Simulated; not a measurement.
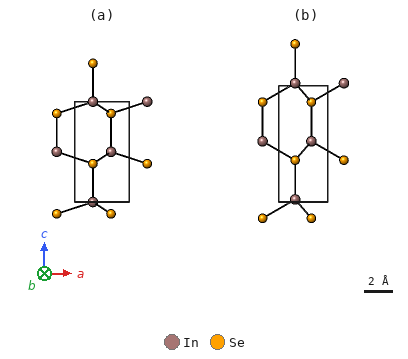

The structure of crystalline InSe (built on the wurtzite_186 type) before (left) and after (right) a relaxation, at one scale.

The picture is a ball-and-stick view of the cell of the calculation, seen along the b axis.

Case: wurtzite type (P6_3mc, No. 186).

The calculation used DFT r2SCAN, scalar-relativistic, plane waves, PAW. Set-up: plane-wave cutoff 500 eV; k-point mesh 12 × 12 × 6; occupations gaussian; smearing width 0.1 eV; no spin polarisation; cell and atoms relaxed; force threshold 0.01 eV/Å; at most 80 steps.

Summarise the run.

Over 11 accepted moves (12 points after the start) the energy falls by 72.2 meV per atom. The largest force component goes from 0.056 to 0.00014 eV/Å. The pressure goes from 0.59 to 0.00 GPa. The SCF was repeated once at an unchanged geometry on a basis and grid sized afresh for the cell, which shifted the energy by 0.3 meV per atom at most. The largest moves relative to the cell, 0.19 Å, are those of In and Se atoms. Largest moves by element: Se 0.19 Å, In 0.19 Å. Cell: a = b 4.593 → 4.132 Å (−10.0 %), c 7.356 → 8.521 Å (+15.8 %). Volume −6.3 %. Near-neighbour distances that change, for instance: In–Se 2.811 → 2.875 Å, In–Se 2.790 → 2.759 Å. Bond angles that change, for instance: Se–In–Se 110.8° → 97.0°, In–Se–In 110.8° → 97.0°, Se–In–Se 108.1° → 120.1°. The space group stays P6_3mc (No. 186).

The r2SCAN cell relaxation behind this (4 atoms in its input) took 15 min on one thread of Arm Neoverse V2, with a peak memory of 0.9 GiB. The command was `dft run input.yaml --threads 1 --pin off --max-ram 3072MiB --backend cpu --events-out ev --progress --plain --runs-dir out`. The host was shared, and the program was a development build.
